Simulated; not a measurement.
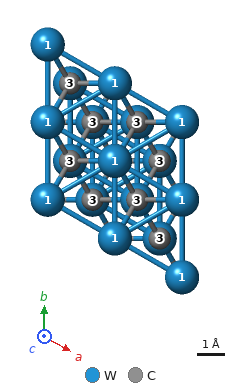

Starting structure of a crystal of WC2 (built on the cadmium chloride_166 type) (coarse preliminary run). Style: ball-and-stick. Shown: the conventional cell (3 times the calculation's cell), repeated 2 × 2 × 1 with one cell outlined, along the c axis. Lengths and directions refer to the drawn axes.

Case: cadmium chloride type (R-3m, No. 166).

These are results of DFT PBE, scalar-relativistic, plane waves, PAW, not measurements.

The input:
```yaml
crystal:
  lattice:
    - [1.4550091805, 0.840049942, 4.3944999351]
    - [-1.4550091805, 0.840049942, 4.3944999351]
    - [0.0, -1.680099884, 4.3944999351]
  atoms:
    - { symbol: W, position: [0.0, 0.0, 0.0] }
    - { symbol: C, position: [0.75, 0.75, 0.75] }
    - { symbol: C, position: [0.25, 0.25, 0.25] }
basis:
  ecutwfc: 420
kpoints:
  mp_grid: { grid: [9, 9, 9] }
hamiltonian:
  xc: pbe
scf:
  occupations: { method: gaussian, width: 0.1 }
  lower_state_search: "off"
output:
  forces: true
  stress: true
  eigenvalues: true
relax:
  adjacent_minimum: "off"
  f_tol: 0.04
  max_steps: 70
  cell: { stress_tol: 0.4 }
```

Command:
```bash
dft run input.yaml --threads 1 --pin off --max-ram 2560MiB --backend cpu --events-out ev --progress --plain --runs-dir out
```

Question: What does the optimiser find from here?

Answer: After 9 accepted moves (12 points after the start) the energy has fallen by 225 meV per atom. The largest force component goes from 2.3 to 0.015 eV/Å. Pressure: 44.22 GPa at the start and 0.21 GPa at the end. The line search rejected the trial step at point 7 of the run, counted from 0. The SCF was repeated twice at an unchanged geometry on a basis and grid sized afresh for the cell, which shifted the energy by 9.1 meV per atom at most. The largest moves relative to the cell, 0.12 Å, are those of C2 and C3. C3 goes along +c. W stays in place. Cell: a = b 2.910 → 3.131 Å (+7.6 %), c 13.183 → 14.143 Å (+7.3 %). Volume +24.2 %. Some distances before and after: W1–W1 2.910 → 3.131 Å, W1–C2 2.007 → 2.093 Å. Among the angles between lasting bonds that change: W1–C3–W1 92.9° → 96.8°. The space group stays R-3m (No. 166). The run took roughly 80 core-seconds on a shared host.

Step by step:

```tsv
step	E − E(0), meV/atom	largest force component, eV/Å	pressure, GPa	volume, Å³/atom	note
0	0.00	2.2682	44.22	10.743	
1	-205.14	0.2351	6.64	11.866	
2	-213.81	0.0440	1.28	12.092	
3	-214.02	0.0155	0.09	12.172	
4	-214.03	0.0446	-0.15	12.246	
5	-214.22	0.0683	-0.28	12.358	
6	-214.58	0.0763	-0.41	12.510	
7	-213.09	0.1189	0.63	13.217	rejected
8	-214.85	0.0200	-0.15	12.818	
9	-223.95	0.0200	0.61	12.818	same geometry, new basis
10	-224.17	0.0512	-0.22	13.140	
11	-223.98	0.0145	0.20	13.338	
12	-225.05	0.0148	0.21	13.338	same geometry, new basis
```

Final geometry:

```
W C
1.0
     1.56535    0.90375    4.71419
    -1.56535    0.90375    4.71419
     0.00000   -1.80751    4.71419
W C
1 2
Direct
  0.00000 0.00000 0.00000
  0.74130 0.74130 0.74130
  0.25870 0.25870 0.25870
```

After the run, drawn alike:

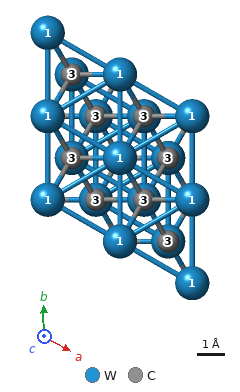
